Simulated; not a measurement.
The calculation's input:

```
crystal:
  lattice:
    - [3.0078485001, 0.0, 0.0]
    - [-1.5039242501, 2.6048732118, 0.0]
    - [0.0, 0.0, 9.8234042024]
  atoms:
    - { symbol: Mg, position: [0.0, 0.0, 0.0] }
    - { symbol: O, position: [0.6666666667, 0.3333333333, 0.125] }
    - { symbol: Mg, position: [0.3333333333, 0.6666666667, 0.25] }
    - { symbol: O, position: [0.6666666667, 0.3333333333, 0.375] }
    - { symbol: Mg, position: [0.0, 0.0, 0.5] }
    - { symbol: O, position: [0.3333333333, 0.6666666667, 0.625] }
    - { symbol: Mg, position: [0.6666666667, 0.3333333333, 0.75] }
    - { symbol: O, position: [0.3333333333, 0.6666666667, 0.875] }
basis:
  ecutwfc: 420
kpoints:
  mp_grid: { grid: [9, 9, 3] }
hamiltonian:
  xc: pbe
scf:
  occupations: { method: gaussian, width: 0.02 }
output:
  forces: true
  stress: true
  eigenvalues: true
  populations: true
  write_density: true
  write_potential: true
  elf: true
  volumetric_format: npy
relax:
  adjacent_minimum: "off"
  f_tol: 0.01
  max_steps: 45
  cell: { stress_tol: 0.05 }
```

Command:

```sh
dft run input.yaml --threads 1 --pin off --max-ram 2560MiB --backend cpu --events-out ev --progress --plain --runs-dir out
```

Below, planes, directions and counts refer to the conventional cell (a = 2.98 Å, b = 2.98 Å, c = 10.14 Å, α = 90.00°, β = 90.00°, γ = 120.00°).

The fields are those of the relaxed geometry.

Space group P6₃/mmc; a generated structure, not necessarily the stable one.

All numbers below come from DFT PBE, scalar-relativistic, plane waves, PAW.

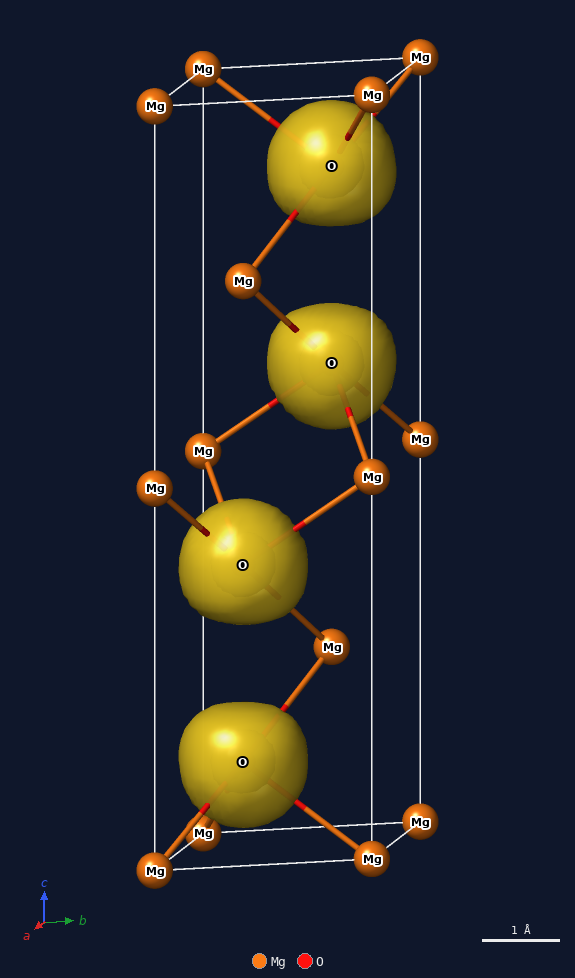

MgO. Isosurface of the electron localisation function at 0.75 (yellow), seen slightly off an axis. Core shells and regions of very low density are left out. Sticks mark near contacts.

In a PAW calculation such maps are meaningful between the atoms, not at the nuclei.

### Where are the electrons localised?

The ELF exceeds this value in four regions wrapped around O (the valence shell of each), counted in one cell of 8 atoms. Regions shared between cells count once.

Values along some short contacts:
Mg–O (2.12 Å): the ELF peaks at about 0.85 in the valence shell of O, 0.6 Å from its nucleus, and is about 0.30 at the midpoint; a largely ionic contact. Mg–O (2.16 Å): the ELF peaks at about 0.85 in the valence shell of O, 0.6 Å from its nucleus, and is about 0.35 at the midpoint: a largely ionic contact.

A run of the PBE cell relaxation behind this (8 atoms in its input) took 35 s of wall time on one thread of Arm Neoverse V2, with a peak memory of 0.37 GiB. The host was shared, and the program was a development build.
